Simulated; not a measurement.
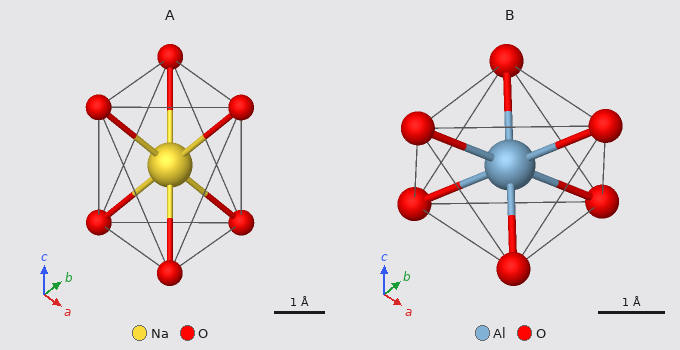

Coordination polyhedra in NaAlO₂ (R-3m). The shape measure S (0 to 100) is the computed least-squares distance from an ideal polyhedron; S = 0 means ideal. The structure is a calculation's input; it may be strained or unrelaxed. It was generated, so it need not be a known form of this composition.

**Which coordination does each panel show?**

A. NaO6: a clearly distorted octahedron (coordination number 6, S = 2.72; next best trigonal prism, S = 14.3); mean bond 2.33 Å.
B. AlO6: a slightly distorted octahedron (coordination number 6, S = 0.51; next best trigonal prism, S = 16.5); mean bond 1.93 Å.

The PBE single point behind this (4 atoms in its input) needed 0.73 s (wall time) on 4 threads (processor not recorded). The program was a development build.
